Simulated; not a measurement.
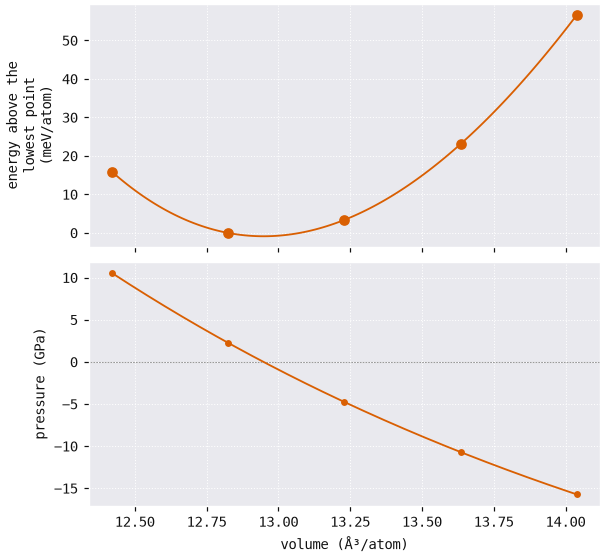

The figure shows the energy above the lowest point and pressure against volume for AlRu, space group Pm-3m (No. 221) (one of a set of cubic test structures, which need not be the stable phase).

Method: equation of state of a cubic crystal from periodic Kohn-Sham density functional theory without spin, third-order Birch-Murnaghan fit to the free energies; pressure corrected for the finite basis (development build). Level: HSE06.

structure type CsCl; atoms in cell 2; space group number 221; lattice centring simple cubic; k mesh 4×4×4; occupation method Fermi–Dirac; occupation width 0.1 eV; wave cutoff 700 eV; datasets hard PAW; density tolerance 1e-10 eV; bands 18; density cutoff ratio 4; search for lower states default; exchange singularity regularized.

### What equilibrium volume and bulk modulus follow from the curve?

A third-order Birch–Murnaghan fit gives V0 = 12.95 Å³/atom, B0 = 232 GPa and B′ = 4.3.

### What does the pressure do across the range?

It falls from 10.6 GPa at volume 12.420 Å³/atom to −15.7 GPa at 14.040 Å³/atom, and changes sign near 12.96 Å³/atom.

Note: coarse k-mesh, values are not converged in k; pseudopotentials made with PBE, not this functional.
